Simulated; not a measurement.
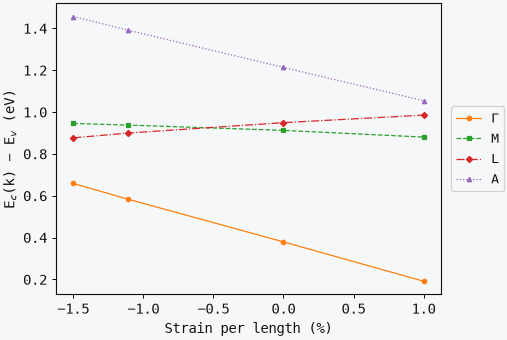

Lowest conduction level at each named k point, counted from the valence-band top at Γ. The names follow the standardised cell of this lattice; in reduced coordinates of the cell that was run, M is (0.5, 0, 0), L is (0.5, 0, 0.5) and A is (0, 0, 0.5).

System: hexagonal-diamond (lonsdaleite-type) Ge, space group P6_3/mmc (No. 194), 4 atoms in the cell, relaxed with r2SCAN; unstrained, a = 3.998 Å, c = 6.593 Å (hexagonal axes). The cell is strained biaxially in the xy plane; the length along z and the atoms are relaxed again with r2SCAN. Points keep the names and reduced coordinates of the unstrained primitive cell. Method: HSE06, built-in PAW set, no spin polarisation, no spin-orbit coupling, 6×6×4 k mesh, 420 eV cutoff, Fermi-Dirac smearing of 0.02 eV.

### How does each level move from −1.5 % to +1 %?

Γ falls by 0.47 eV, M falls by 0.07 eV, L rises by 0.11 eV and A falls by 0.41 eV.

### Which of these conduction levels is lowest, and does that change?

The lowest is the one at Γ, over the whole range, so among these points the gap stays direct.

### How fast do the levels move with strain?

Straight lines through the points have slopes of −186 at Γ, −26 at M, +43 at L and −161 at A (meV for each 1 % of strain).

The values:
```csv
strain,Γ (eV),M (eV),L (eV),A (eV)
−1.5 %,0.66,0.95,0.88,1.46
−1.11 %,0.58,0.94,0.90,1.39
0 %,0.38,0.91,0.95,1.21
+1 %,0.19,0.88,0.99,1.05
```

Spin-orbit coupling is left out, which matters for Ge. The PAW data sets were made with another functional. The cell was built by a generator and needn't be a form met in nature. The k mesh is thin for exact exchange.

Timing: 4 timed runs behind this (HSE06 single point; inputs of 4 atoms) needed 1.8 to 5.5 min of wall time each, on 2 to 4 threads of Arm Neoverse N1 or Arm Neoverse V2 (where recorded). Launch command of the longest: `dft run input.yaml --threads 2 --pin off --max-ram 2211MiB --backend cpu --events-out ev --progress --plain --runs-dir out`. Some hosts were shared with other jobs. The program was a development build.
